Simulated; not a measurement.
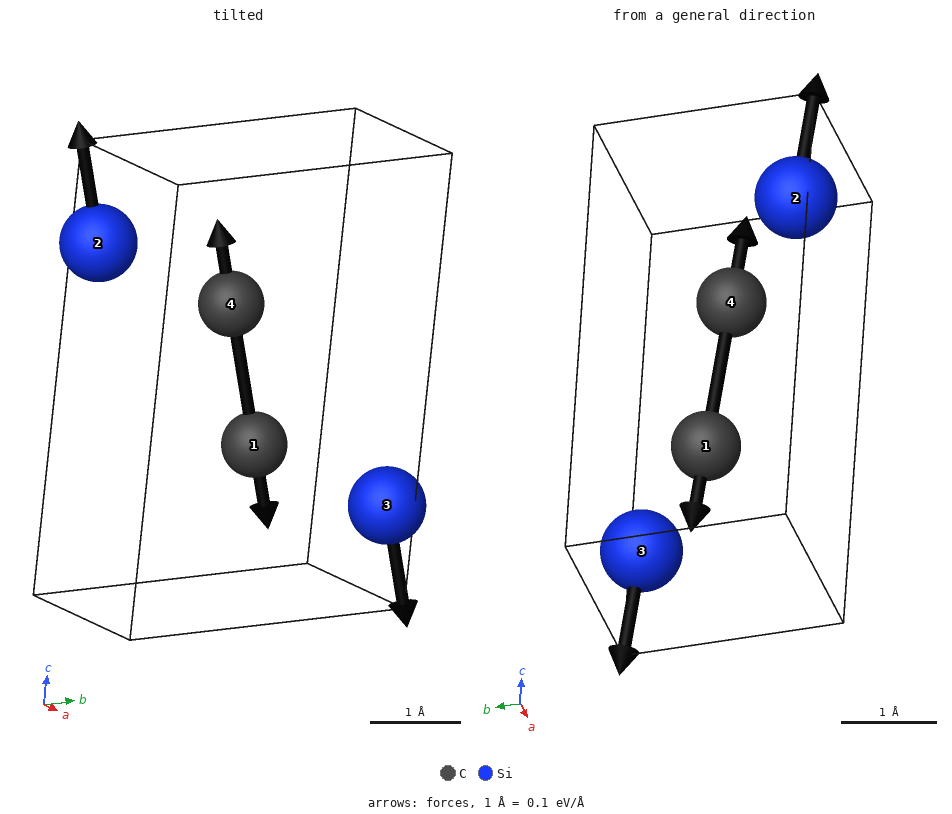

Spheres-only model, viewed slightly off an axis and from a general direction. The cell (the run's own, in a reduced setting) is outlined; an atom on or near a face, edge or corner is repeated at each equivalent position. The arrows are the computed forces on the atoms.

System: SiC. Method used: unnamed code, DFT, PBE, plane waves, PAW. It ran with E_cut = 420 eV, k-points about 0.23 Å⁻¹ apart, Fermi-Dirac smearing of 0.02 eV, no spin polarisation.

Question: Is the structure at a minimum of the energy?

Answer: No. The atoms still feel forces of up to about 0.23 eV/Å, far above a usual threshold of 0.01 to 0.03 eV/Å.

Question: Which atom is pushed hardest?

Answer: C1 and C4, about 0.23 eV/Å.

Question: Give the mean magnitude of the force by element.

Answer: Mean magnitudes: about Si 0.1 eV/Å, C 0.23 eV/Å.

The cell started as a structure type filled with these elements by a generator (whether the compound takes this form wasn't checked). The cell was then strained or its atoms displaced on purpose. It went into a calculation with the program.

Timing: the PBE single point behind this (4 atoms in its input) took 1.5 s on 4 threads (processor not recorded). The program was a development build.
